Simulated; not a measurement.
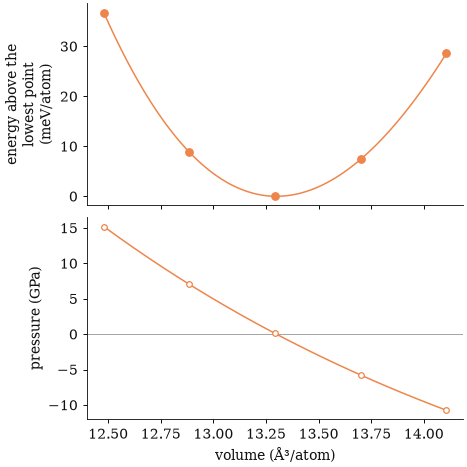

Plotted: energy above the lowest point and pressure against volume for CeO₂, space group Fm-3m (No. 225) (one of a set of cubic test structures, which need not be the stable phase).

Calculation (development build): equation of state of a cubic crystal from periodic Kohn-Sham density functional theory without spin, third-order Birch-Murnaghan fit to the free energies; pressure corrected for the finite basis. Level: HSE06.

structure type fluorite; atoms in cell 3; space group number 225; lattice centring face-centred primitive; k mesh 4×4×4; occupation method Fermi–Dirac; occupation width 0.05 eV; wave cutoff 1380 eV; datasets JTH PAW; density tolerance 1e-10 eV; bands 16; density cutoff ratio 4; search for lower states default; exchange singularity regularized; xc grid level 2.

**What equilibrium volume and bulk modulus follow from the curve?**

A third-order Birch–Murnaghan fit gives V0 = 13.30 Å³/atom, B0 = 208 GPa and B′ = 4.4.

**What does the pressure do across the range?**

It falls from 15.2 GPa at volume 12.48 Å³/atom to −10.7 GPa at 14.11 Å³/atom, and changes sign near 13.30 Å³/atom.

Caveats: modest k-mesh, values are not fully converged in k; pseudopotentials made with PBE, not this functional.
